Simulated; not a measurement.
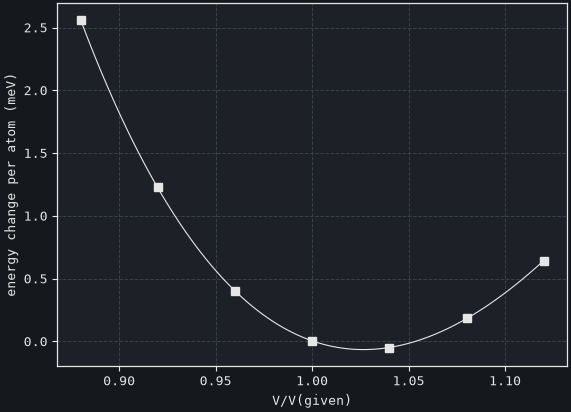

The plot gives the computed energy change per atom against V/V(given).

Computed with an electronic-structure code: plane-wave DFT, scalar-relativistic PAW made under PBE with cores redone for the functional, no dispersion; the given relaxed cell is scaled uniformly, energy at zero smearing counts from the unscaled cell, pressure at the given Fermi-Dirac smearing is positive in compression. Level: RPBE, no spin polarisation.

Q: For which of these solids was it computed?
A. Mg, Pm-3m (No. 221), 28.5 Å³/atom
B. Hg, P6/mmm (No. 191), 105.1 Å³/atom
C. Al, Im-3m (No. 229), 17.3 Å³/atom

A: B, Hg: energy change per atom from −0.05 meV to 2.56 meV, V0 107.9 Å³/atom, B0 0.295 GPa. The others give: Mg, energy change per atom from 0.00 meV to 34.73 meV, V0 28.55 Å³/atom, B0 21.4 GPa; Al, energy change per atom from 0.00 meV to 62.41 meV, V0 17.23 Å³/atom, B0 66.7 GPa.

For Hg, limits of the calculation: no dispersion: the cell expands far past the measured one.

Cost: 21 timed runs behind this (RPBE equation of state) took 0.43 to 6.2 s of wall time each (median 0.79 s), on 2 threads of Arm Neoverse V1 (where recorded). Some hosts were shared, so the times are rough. The program was a development build.
